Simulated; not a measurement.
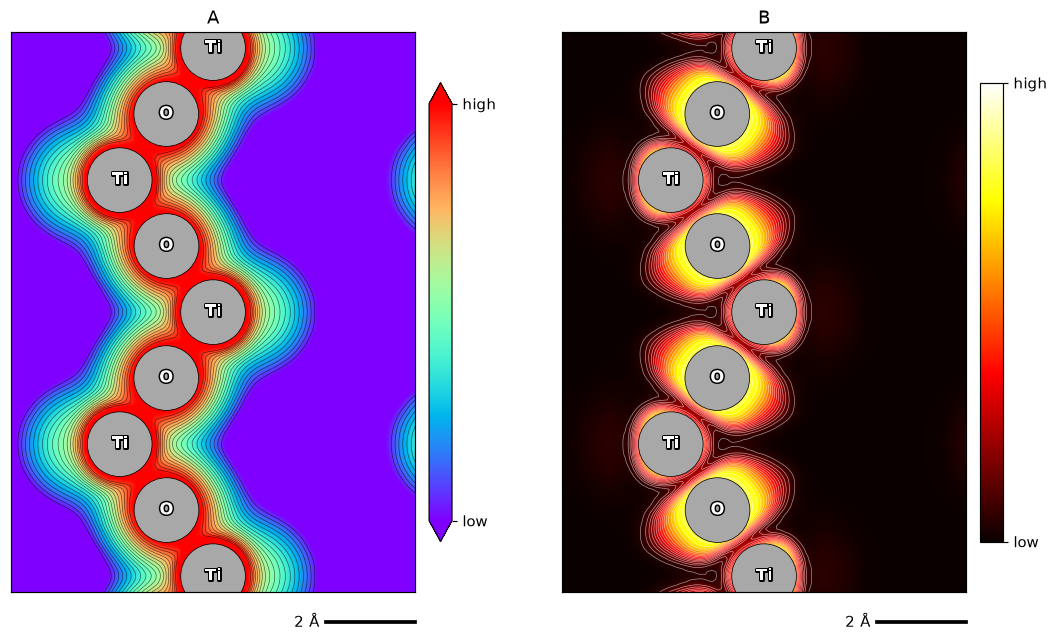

TiO₂: 2 fields on the (101̄) plane of the conventional cell, with unlabelled colour scales. Grey discs cover the atomic cores.

Space group Fd-3m (the run itself found I-42d); a cell that goes back to a database of computed crystals (as listed there, or changed since), not necessarily the ambient phase; started from the SiO2-122 prototype, which need not be the ambient phase; computed without spin polarisation.

Computed with DFT, r2SCAN+rVV10, plane waves, PAW.

> The panels show electron localisation function and valence pseudo-density in some order. Assign them.

Panel A: valence pseudo-density. Panel B: electron localisation function. From the grid: Ti–O (1.81 Å): the density is about 1 e/Å³ at the midpoint; the ELF peaks at about 0.80 in the valence shell of O, 0.6 Å from its nucleus, and is about 0.25 at the midpoint (no localised pair shows between them).

Timing: the r2SCAN+rVV10 relaxation behind this (6 atoms in its input) took 77 s of wall time on 2 threads of Arm Neoverse V1, with a peak memory of 0.94 GiB. The host was shared, so the time is rough. The program was a development build.
